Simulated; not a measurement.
**MgO: a changed input and its effect**

System: MgO (2 atoms in the cell).
Method of run 1: DFT, PBE, plane waves, PAW, no spin polarisation.

The structure was built on a prototype by a generator. The geometry comes from this level: r2SCAN (a point of a series of strains). Text and figures count atoms from 1; the logs count them from 0 in places.

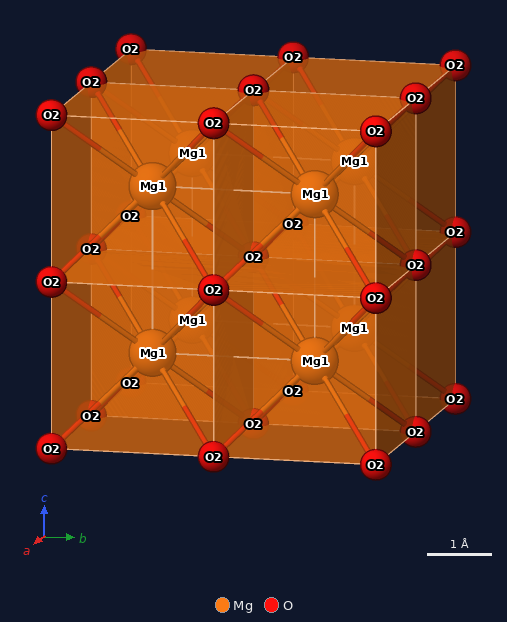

The structure (polyhedral view of the cell of the calculation, seen slightly off an axis; polyhedra are completed across the faces of the cell; atoms are numbered from 1 in the order of the input).

The input, run 1:
```yaml
crystal:
  lattice:
    - [2.6233491285, 0.0, 0.0]
    - [0.0, 2.6233491285, 0.0]
    - [0.0, 0.0, 2.6745044365]
  atoms:
    - { symbol: Mg, position: [0.0, 0.0, 0.0] }
    - { symbol: O, position: [0.5, 0.5, 0.5] }
kpoints:
  mp_grid: { grid: [10, 10, 10] }
  band_path:
    path:
      - [0.0, 0.0, 0.0]
      - [0.0, 0.5, 0.0]
      - [0.5, 0.5, 0.0]
      - [0.5, 0.5, 0.5]
      - [0.0, 0.5, 0.5]
    npoints: 1
hamiltonian:
  xc: pbe
scf:
  occupations: { method: fermi_dirac, width: 0.02 }
  n_extra_bands: 4
output:
  forces: true
  stress: true
  eigenvalues: true
```

Command:
```bash
dft run input.yaml --threads 4 --pin off --max-ram 3686MiB --backend cpu --events-out ev --progress --plain --runs-dir out
```

Hardware: 4 threads of Arm Neoverse V1, 24 GiB of memory available, shared host.

Output, shortened to warnings, some set-up lines, iterations and results (run 1):
```
Basis set: ecut = 420 eV, 365 PW (Γ), exchange–correlation on 36×36×36 points (8 copies of the dense FFT grid, shifted against one another)
Symmetry: 16 space group operations
k-points: 126 of 1000
Initial density: superposition of atomic densities (neutral atoms: chi_scale 0, normalization atom), corrected by the library's trained network
[...]
SCF iter   1: F=—  HF=-2492.622554 eV  |F-HF|=—  |Δ(HF+E_count)|=         —  Δρ=1.59e-3  dr2=2.84e-4  ethr=1.77e-3  ⟨swp⟩=6.1  Hψ=9017  notcnv=0
SCF iter   2: F=—  HF=-2492.622821 eV  |F-HF|=—  |Δ(HF+E_count)|=   2.67e-4  Δρ=1.29e-3  dr2=2.71e-4  ethr=1.78e-6  ⟨swp⟩=2.9  Hψ=3721  notcnv=0
SCF iter   3: F=—  HF=-2492.622845 eV  |F-HF|=—  |Δ(HF+E_count)|=   2.40e-5  Δρ=3.28e-4  dr2=1.01e-5  ethr=1.70e-6  ⟨swp⟩=2.1  Hψ=1870  notcnv=0
SCF iter   4: F=—  HF=-2492.622780 eV  |F-HF|=—  |Δ(HF+E_count)|=   6.52e-5  Δρ=4.35e-5  dr2=1.60e-7  ethr=6.33e-8  ⟨swp⟩=2.2  Hψ=2021  notcnv=0
SCF iter   5: F=-2492.622780 eV  HF=-2492.622780 eV  |F-HF|=4.10e-8  |Δ(HF+E_count)|=   2.67e-8  Δρ=1.97e-5  dr2=5.20e-8  ethr=9.98e-10  ⟨swp⟩=2.0  Hψ=2520  notcnv=0
SCF iter   6: F=-2492.622780 eV  HF=-2492.622780 eV  |F-HF|=4.00e-9  |Δ(HF+E_count)|=   1.21e-8  Δρ=5.95e-6  dr2=4.90e-9  ethr=3.25e-10  ⟨swp⟩=2.1  Hψ=4690  notcnv=0
SCF 1 converged in 6 iterations: F = -2492.622780 eV  dr2 = 4.90e-9
NSCF: frozen V_eff on 5 k-points
SCF converged after 6 iterations
Free energy (F): -2492.622780 eV
Harris-Foulkes:  -2492.622780 eV  (|F-HF|=4.00e-9)
Internal energy: -2492.622780 eV  (E = F + TS)
E sigma→0 (E₀):  -2492.622780 eV
Fermi energy:    11.232325 eV
--- Per-component energies (eV) ---
  E_band       = -290.214767
  E_kinetic    = 254.820399
  E_local      = -1550.827156  (includes V_loc(G=0)·N_el)
  E_nonlocal   = 142.861257
  E_hartree    = 530.402066
  E_xc         = -105.010995
  E_vxc        = -134.575447  (∫ρ·V_xc dr)
  E_paw        = -450.239933  (= ΣΔE_a)
  E_vpaw       = -63.299232  (= ΣTr[D̂ρ^β])
  E_aug_tail   = 0.002444  (compensation charges beyond the density's cutoff)
  E_ewald      = -1314.630862
  E_smearing   = -0.000000  (= −TS)
  E_closure    = -0.000000  (closes the sum)
  Σ components = -2492.622780   (vs F -2492.622780, Δ=0.00e0)
--- Forces (eV/Å), atoms counted from 1 ---
  atom   1  Mg    -0.00000000     0.00000000     0.00000000
  atom   2  O      0.00000000    -0.00000000    -0.00000000
  max |Σ_I F_I| component: 2.14e-29 eV/Å
--- Stress (GPa, compression-positive) ---
        7.404434       0.000000       0.000000
        0.000000       7.404434       0.000000
        0.000000       0.000000      -5.029759
  P = ⅓ Tr σ = 3.2597 GPa (32.597 kbar)
```

The input of run 2 differs as follows (lines with − go, lines with + come):
```diff
-  xc: pbe
+  xc: r2scan
-  occupations: { method: fermi_dirac, width: 0.02 }
+  occupations: { method: fixed }
```

How does run 2 compare with run 1?

The total energies belong to different methods, so their difference says nothing on which is more stable or more accurate. The gap on the mesh goes from 2.38 to 3.23 eV. The pressure goes from 3.26 to −2.87 GPa. The functional changes from PBE to r2SCAN. The number of SCF iterations is the same. The default cutoff goes from 420 to 500 eV with the change. The plane waves at Γ go from 365 to 461.

Output, shortened to warnings, some set-up lines, iterations and results (run 2):
```
Basis set: ecut = 500 eV, 461 PW (Γ), exchange–correlation on 80×80×80 points (64 copies of the dense FFT grid, shifted against one another)
Symmetry: 16 space group operations
k-points: 126 of 1000
Initial density: superposition of atomic densities (neutral atoms: chi_scale 0, normalization atom), corrected by the library's trained network
[...]
SCF iter   1: F=—  HF=-2496.599378 eV  |F-HF|=—  |Δ(HF+E_count)|=         —  Δρ=9.96e-3  dr2=1.31e-2  dr2_τ=6.03e-2  ethr=1.77e-3  ⟨swp⟩=4.4  Hψ=8060  notcnv=0  defer=193
SCF iter   2: F=—  HF=-2496.701144 eV  |F-HF|=—  |Δ(HF+E_count)|=   1.02e-1  Δρ=5.00e-3  dr2=2.16e-3  dr2_τ=2.63e-4  ethr=8.18e-5  ⟨swp⟩=2.8  Hψ=3878  notcnv=0  defer=227
SCF iter   3: F=—  HF=-2496.701155 eV  |F-HF|=—  |Δ(HF+E_count)|=   1.09e-5  Δρ=1.01e-3  dr2=8.87e-5  dr2_τ=1.48e-5  ethr=1.35e-5  ⟨swp⟩=2.0  Hψ=1769  notcnv=0  defer=247
SCF iter   4: F=—  HF=-2496.701151 eV  |F-HF|=—  |Δ(HF+E_count)|=   4.29e-6  Δρ=8.15e-5  dr2=8.24e-7  dr2_τ=1.07e-7  ethr=5.55e-7  ⟨swp⟩=2.5  Hψ=2615  notcnv=0  defer=225
SCF iter   5: F=—  HF=-2496.701151 eV  |F-HF|=—  |Δ(HF+E_count)|=   3.77e-7  Δρ=7.12e-5  dr2=8.61e-7  dr2_τ=7.02e-8  ethr=5.15e-9  ⟨swp⟩=2.0  Hψ=2016  notcnv=0  defer=232
SCF iter   6: F=-2496.701151 eV  HF=-2496.701151 eV  |F-HF|=3.18e-8  |Δ(HF+E_count)|=   2.26e-7  Δρ=1.72e-5  dr2=4.88e-8  dr2_τ=3.90e-9  ethr=6.25e-10  ⟨swp⟩=5.2  Hψ=7106  …
SCF 1 converged in 6 iterations: F = -2496.701151 eV  dr2 = 4.88e-8
NSCF: frozen V_eff on 5 k-points
SCF converged after 6 iterations
Free energy (F): -2496.701151 eV
Harris-Foulkes:  -2496.701151 eV  (|F-HF|=3.18e-8)
Internal energy: -2496.701151 eV  (E = F + TS)
E sigma→0 (E₀):  -2496.701151 eV
Fermi energy:    9.725524 eV
--- Per-component energies (eV) ---
  E_band       = -310.100522
  E_kinetic    = 255.566385
  E_local      = -1553.153832  (includes V_loc(G=0)·N_el)
  E_nonlocal   = 142.568578
  E_hartree    = 532.065738
  E_xc         = -102.855441
  E_vxc        = -148.573756  (∫ρ·V_xc dr)
  E_paw        = -456.204519  (= ΣΔE_a)
  E_vpaw       = -80.309122  (= ΣTr[D̂ρ^β])
  E_aug_tail   = 0.000951  (compensation charges beyond the density's cutoff)
  E_vtau       = 9.672655  (kinetic-family band-sum trace: ∫τ·v_τ [+ j·A + Jᵃ·Aᵃ] dr)
  E_ewald      = -1314.630862
  E_core_change = -0.058149  (= ΣΔE_core)
  E_smearing   = -0.000000  (= −TS)
  E_closure    = 0.000000  (closes the sum)
  Σ components = -2496.701151   (vs F -2496.701151, Δ=0.00e0)
--- Forces (eV/Å), atoms counted from 1 ---
  atom   1  Mg    -0.00000000     0.00000000     0.00000000
  atom   2  O      0.00000000    -0.00000000    -0.00000000
  max |Σ_I F_I| component: 2.31e-29 eV/Å
--- Stress (GPa, compression-positive) ---
        1.477706       0.000000       0.000000
        0.000000       1.477706       0.000000
        0.000000       0.000000     -11.564978
  P = ⅓ Tr σ = -2.8699 GPa (-28.699 kbar)
```

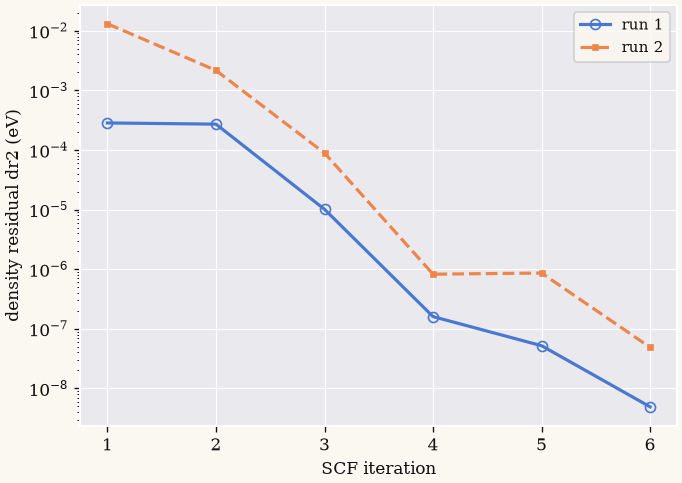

Convergence of the two runs: density residual dr2 against the SCF iteration. Run 1 takes 6 iterations in all, and run 2 takes 6.

The two runs side by side:

| quantity | run 1 | run 2 |
| --- | --- | --- |
| outcome | converged | converged |
| free energy per atom (eV) | −1246.3114 | −1248.3506 |
| gap on the mesh (eV) | 2.38 | 3.23 |
| pressure (GPa) | 3.26 | −2.87 |
| largest force (eV/Å) | 0.000 | 0.000 |
| SCF iterations | 6 | 6 |
| irreducible k-points | 126 | 126 |
| plane waves at Γ | 365 | 461 |
| wall time (shared host) | 0.71 s | 1.4 s |
